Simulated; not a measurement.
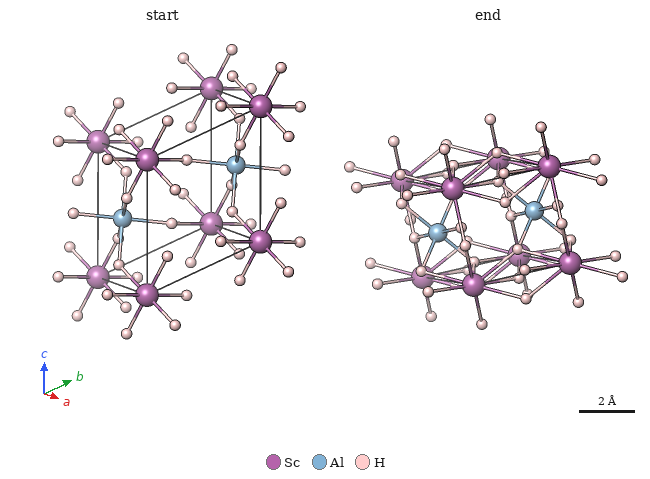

The structure of a crystal of ScAlH6 (built on the CuSnF6-2 type type) before (left) and after (right) a relaxation, at one scale.

The picture is a ball-and-stick view of the cell of the calculation, seen slightly off an axis.

All numbers below come from an electronic-structure code, DFT, PBEsol, plane waves, PAW.

Input file:
```yaml
crystal:
  lattice:
    - [4.61912137, 0.0, 0.0]
    - [2.20583012, 4.1125164, 0.0]
    - [0.01862789, 2.5132733, 4.31815246]
  atoms:
    - { symbol: Sc, position: [0.0, 0.0, 0.0] }
    - { symbol: Al, position: [0.5, 0.0, 0.5] }
    - { symbol: H, position: [0.75478989, 0.85822676, 0.2459348] }
    - { symbol: H, position: [0.24521011, 0.14177324, 0.7540652] }
    - { symbol: H, position: [0.59266468, 0.5261187, 0.73620502] }
    - { symbol: H, position: [0.40733532, 0.4738813, 0.26379498] }
    - { symbol: H, position: [0.113017, 0.13086661, 0.24914201] }
    - { symbol: H, position: [0.886983, 0.86913339, 0.75085799] }
kpoints:
  mp_grid: { grid: [6, 6, 6] }
hamiltonian:
  xc: pbesol
scf:
  occupations: { method: fermi_dirac, width: 0.03 }
relax:
  f_tol: 0.01
  cell: {}
  max_steps: 120
output:
  write_density: true
  write_potential: true
  elf: true
  volumetric_format: npy
```

Command:
```bash
dft run input.yaml --threads 4 --pin off --max-ram 4608MiB --backend cpu --events-out ev --progress --plain --runs-dir out
```

**Describe what moved and what it gained.**

The energy falls by 1.630 eV per cell of the calculation in 35 accepted moves (40 points after the start). Largest force component: 1.4 eV/Å at the start, 0.00068 eV/Å at the end. The pressure goes from −0.52 to 0.01 GPa. The line search rejected the trial steps at points 9, 17, 18 of the run, counted from 0. At 2 points the geometry stayed and the basis and grid were re-selected for the new cell (energy shift of 7.2 meV per cell of the calculation at most each time). The largest moves relative to the cell, 1.05 Å, are those of H7 and H8. H7 goes along [1 −2 2]. Sc and Al stay in place. The volume changes by −32.0 %, with a 4.619 → 5.062 Å (+9.6 %), b 4.667 → 3.865 Å (−17.2 %), c 4.996 → 3.865 Å (−22.6 %), α 63.6° → 81.8°, β 89.8° → 77.5°, γ 61.8° → 49.1°. Among the contacts that change: Sc1–H3 4.349 → 2.144 Å, Sc1–H7 3.601 → 2.142 Å, Sc1–H5 3.312 → 2.141 Å, Sc1–Al2 3.396 → 2.832 Å. New near contacts form, among them: Sc1–H3 (4.35 → 2.14 Å), Sc1–H4 (4.35 → 2.14 Å), Sc1–H5 (3.31 → 2.14 Å), Sc1–H6 (3.31 → 2.14 Å). Among the angles between lasting bonds that change: Sc1–H4–Al2 137.5° → 93.5°, H5–Sc1–H7 91.1° → 119.2°, H5–Sc1–H8 88.9° → 60.8°. The space group (tolerance 0.01 Å) goes from P-1 (No. 2) to R-3 (No. 148).

The PBEsol relaxation behind this (8 atoms in its input) took 1.8 min of wall time on 4 threads of Arm Neoverse V1, with a peak memory of 0.5 GiB. The host was shared, so the time is rough. The program was a development build.
